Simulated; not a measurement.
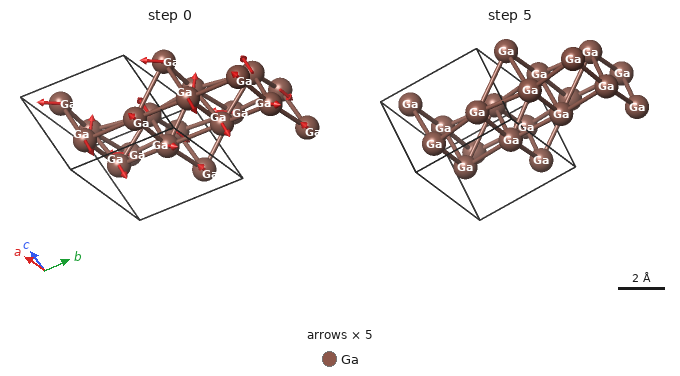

The structure of a crystal of Ga (a generated structure, set up in P1) (coarse preliminary run) before (left) and after (right) a relaxation, at one scale. The red arrows give the displacements (the part carried along by the change of the cell is left out), magnified 5 times.

The picture is a ball-and-stick view of the cell of the calculation, repeated 1 × 2 × 1 with one cell outlined, seen from a free direction.

Computed with DFT PBE, scalar-relativistic, plane waves, PAW.

Input
```yaml
crystal:
  lattice:
    - [-0.0898022567, -0.0884579431, 5.329461813]
    - [2.8588267224, -4.8581287803, 0.0332182048]
    - [2.8952051681, 4.8791933641, -0.1279726304]
  atoms:
    - { symbol: Ga, position: [0.4760158045, 0.2521452489, 0.2761053723] }
    - { symbol: Ga, position: [0.9867755368, 0.2586512126, 0.2650550949] }
    - { symbol: Ga, position: [0.523918354, 0.2303418584, 0.7367163837] }
    - { symbol: Ga, position: [1.0044793673, 0.2719954263, 0.7498753203] }
    - { symbol: Ga, position: [0.5085465697, 0.730768577, 0.2473193442] }
    - { symbol: Ga, position: [-0.00173546, 0.7532895717, 0.2661259447] }
    - { symbol: Ga, position: [0.4818403629, 0.7511894452, 0.6851612516] }
    - { symbol: Ga, position: [1.0201594649, 0.7516186598, 0.7736412884] }
basis:
  ecutwfc: 420
kpoints:
  mp_grid: { grid: [4, 4, 4] }
hamiltonian:
  xc: pbe
scf:
  occupations: { method: gaussian, width: 0.2 }
  lower_state_search: "off"
output:
  forces: true
  stress: true
  eigenvalues: true
relax:
  adjacent_minimum: "off"
  f_tol: 0.025
  max_steps: 60
  cell: { stress_tol: 0.25 }
```

Launched with:
```bash
dft run input.yaml --threads 1 --pin off --max-ram 2560MiB --backend cpu --events-out ev --progress --plain --runs-dir out
```

### Summarise the run.

The run was cut off at its time limit before it had confirmed the relaxation, so the last structure need not be the relaxed one. The atom that moves furthest relative to the cell is Ga7 (0.27 Å roughly along +c). Cell: a 5.331 → 5.512 Å (+3.4 %), b 5.637 → 5.580 Å (−1.0 %), c 5.675 → 5.556 Å (−2.1 %), α 118.8° → 111.0°, β 92.6° → 103.6°, γ 89.3° → 81.5°. Volume +3.7 %. Among the contacts that change: Ga2–Ga3 3.739 → 3.116 Å, Ga5–Ga7 3.244 → 2.759 Å, Ga1–Ga7 2.645 → 3.107 Å, Ga3–Ga5 2.844 → 3.243 Å. Among the angles between lasting bonds that change: Ga6–Ga8–Ga7 80.3° → 103.5°, Ga3–Ga4–Ga8 85.1° → 104.9°, Ga4–Ga8–Ga7 84.1° → 103.8°. The space group stays P1 (No. 1). Over 5 geometry steps the energy falls by 0.877 eV per cell of the calculation. The largest force component goes from 1.2 to 0.097 eV/Å. Pressure: 3.73 GPa at the start and −0.49 GPa at the end. Cost: 9.6 min on 1 thread of Intel(R) Xeon(R) Processor @ 2.50GHz (Skylake/Cascade Lake), with other jobs on the host, peak memory 0.54 GiB.
